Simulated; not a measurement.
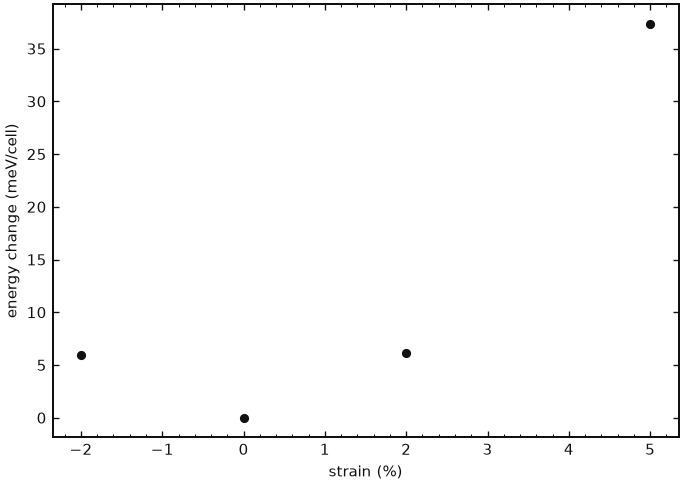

The picture above shows the energy change against strain for CdTe (a slab or sheet, periodic in two directions).

Structure:
```yaml
crystal:
  lattice:
    - [4.67810, 0.00000, 0.00000]
    - [-2.33900, 4.05130, 0.00000]
    - [0.00000, 0.00000, 28.00000]
  atoms:
    - { symbol: Cd, position: [0.33333, 0.66667, 0.50959] }
    - { symbol: Te, position: [0.66667, 0.33333, 0.49041] }
```

Method: a free-standing sheet under strain in its plane, atoms relaxed at each strain, energy counts from the given unstrained cell, the sheet is isolated along c, plane waves with PAW datasets, Γ-centred k mesh. Level: PBE with D3(BJ), no spin polarisation.

| setting | value |
| --- | --- |
| wave cutoff | 420 eV |
| k mesh | 6×6×1 |
| occupations | Gaussian |
| smearing width | 0.02 eV |
| boundary | isolated |
| strain kind | along x |

Does the undistorted structure sit at the bottom of the curve?

Yes: the energy rises on both sides of the starting structure, which is therefore a minimum along this path.

Limits of the calculation: xc potential rough in thin density.

The computed values:

```tsv
strain (%)	energy change (meV/cell)
-2	5.92
0	0.00
2	6.16
5	37.37
```

Wall-clock times with 2 atoms in the input: PBE+D3(BJ) cell relaxation, 2.2 min; PBE+D3(BJ) relaxation (3 runs), 2.6 to 2.9 min each. They ran on one thread of AMD EPYC 7571. Each time covers all that its run computed. The hosts were shared with other jobs. The program was a development build.
